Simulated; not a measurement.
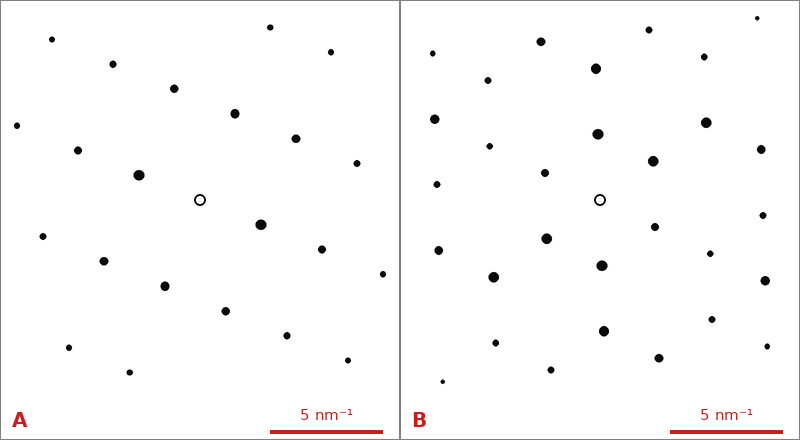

Kinematic electron diffraction patterns (300 kV, B = 0.5 Å², same scale, each along a low-index zone) of two structures of composition I, each relaxed at zero pressure with the program, DFT PBEsol, scalar-relativistic, plane waves, PAW.

The structures (standard cells):
1. P6_3/mmc (No. 194), a = 4.184 Å, c = 9.473 Å (hexagonal axes), 4 atoms; generated start, possibly hypothetical
2. Pm-3m (No. 221), a = 3.376 Å, 1 atom; generated start, possibly hypothetical

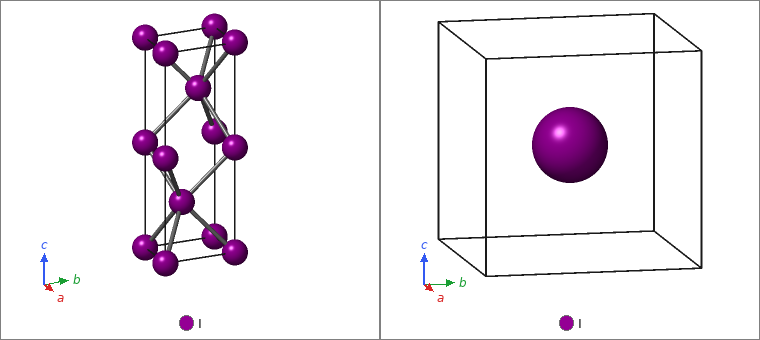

Drawings of the structures 1 to 2, from left to right (each may span several cells).

Which pattern belongs to which structure, and along which zone?

A is structure 2 along [110] or an equivalent direction: rectangular net of 0 0 1 at d = 3.38 Å and 1 -1 0 at d = 2.39 Å, 90.0° apart. B is structure 1 along [101] or an equivalent direction: centred rectangular net of 0 1 0 at d = 3.62 Å and 1 0 -1 at d = 3.38 Å, 62.2° apart (some points of this net are extinct or too weak to see).

Rank the structures by their computed energy.

Structure 2 (Pm-3m, 38.48 Å³ an atom) is the lowest of these; structure 1 (P6_3/mmc, 35.90 Å³ an atom) lies about 24 meV an atom higher. These are static energies at 0 K; other structures, not shown, may lie lower still.

Of two timed runs behind this (PBEsol cell relaxation), the shorter needed 2.3 min of wall time and the longer 3.1 min, on one thread (processor not recorded). The program was a development build.
